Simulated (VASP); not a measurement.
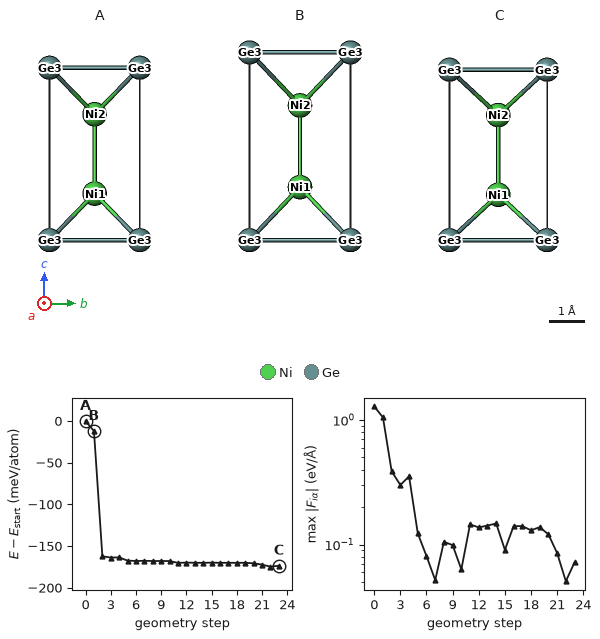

Frames of a relaxation of a crystal of Ni2Ge (a generated structure, set up in P4/mmm), marked on the history of the run. The picture is a ball-and-stick view of the cell of the calculation, seen along the a axis.

The run lets cell and atoms move.

All numbers below come from Kohn-Sham DFT of a periodic cell, PBE, VASP PAW PBE potentials, recommended in VASP.

Input
```
PREC = Normal
ENCUT = 520
EDIFF = 1E-4
ISMEAR = 0
SIGMA = 0.15
LREAL = F
LASPH = T
NELM = 60
ALGO = Fast
ISIF = 3
LWAVE = F
LCHARG = F
ISPIN = 2
MAGMOM = 1 1 0
LORBIT = 11
LMAXMIX = 4
GGA = PE
IBRION = 2
NSW = 24
EDIFFG = -0.08
```

Command:
```bash
cat potpaw_PBE.64/Ni/POTCAR potpaw_PBE.64/Ge_d/POTCAR > POTCAR
mpirun -np 1 vasp_std > vasp.out
```

Describe the path.

The relaxation stopped without meeting its thresholds, so the last structure isn't shown to be converged. The largest moves relative to the cell, 0.019 Å, are those of Ni1 and Ni2. Ni1 goes along −c. Ge stays in place. The drawn cell changes as follows: a = b 2.633 → 2.845 Å (+8.1 %), c 5.030 → 4.973 Å (−1.1 %); the volume changes by +15.4 %. Near-neighbour distances that change, for instance: Ni1–Ni1 2.633 → 2.845 Å, Ge3–Ge3 2.633 → 2.845 Å, Ni1–Ge3 2.304 → 2.408 Å, Ni1–Ni2 2.716 → 2.648 Å. The space group stays P4/mmm (No. 123). After 23 geometry steps the energy has fallen by 174 meV per atom. The largest force component goes from 1.3 to 0.072 eV/Å. Pressure: 31.04 GPa at the start and 1.50 GPa at the end. The volume changes by over a tenth within one run on a fixed set of plane waves, so the end point should be relaxed again from the new cell. From step 0 to 1: Ni atoms move most (0.07 Å), volume +36.2 %, energy −12.1 meV per atom. From step 1 to 23: Ni atoms move most (0.08 Å), volume −15.2 %, energy −161 meV per atom.

| step | E − E(0), meV/atom | largest force component, eV/Å | pressure, GPa | volume, Å³/atom |
| --- | --- | --- | --- | --- |
| 0 | 0.00 | 1.2810 | 31.04 | 11.623 |
| 1 | -12.06 | 1.0468 | -21.84 | 15.832 |
| 2 | -162.14 | 0.3860 | -1.93 | 13.632 |
| 3 | -163.72 | 0.3006 | 1.00 | 13.474 |
| 4 | -163.49 | 0.3525 | -1.14 | 13.513 |
| 5 | -167.41 | 0.1228 | 1.68 | 13.345 |
| 6 | -167.77 | 0.0809 | 0.44 | 13.302 |
| 7 | -167.60 | 0.0518 | 5.89 | 13.216 |
| 8 | -167.85 | 0.1054 | 4.58 | 13.273 |
| 9 | -167.83 | 0.0989 | 1.42 | 13.286 |
| 10 | -167.87 | 0.0633 | 5.43 | 13.280 |
| 11 | -170.10 | 0.1452 | -2.09 | 13.460 |
| 12 | -169.73 | 0.1373 | 1.19 | 13.416 |
| 13 | -169.93 | 0.1419 | -0.08 | 13.439 |
| 14 | -170.01 | 0.1477 | -3.05 | 13.444 |
| 15 | -169.80 | 0.0908 | 4.04 | 13.343 |
| 16 | -169.99 | 0.1404 | 2.14 | 13.403 |
| 17 | -170.00 | 0.1407 | 0.64 | 13.413 |
| 18 | -170.00 | 0.1301 | 2.22 | 13.411 |
| 19 | -170.00 | 0.1380 | 0.51 | 13.412 |
| 20 | -170.58 | 0.1206 | 0.80 | 13.413 |
| 21 | -172.21 | 0.0854 | 0.53 | 13.415 |
| 22 | -174.62 | 0.0508 | 1.47 | 13.419 |
| 23 | -173.52 | 0.0720 | 1.50 | 13.418 |

Limits of the set-up: only the magnetic order of this start and cell was tried (total moment 0.0 μB per cell).

Time and hardware: the PBE cell relaxation behind this (3 atoms in its input) lasted 3.5 min of wall time on one MPI rank of Intel Xeon 6975P-C (Granite Rapids). The host was shared with other jobs, which can slow a run.
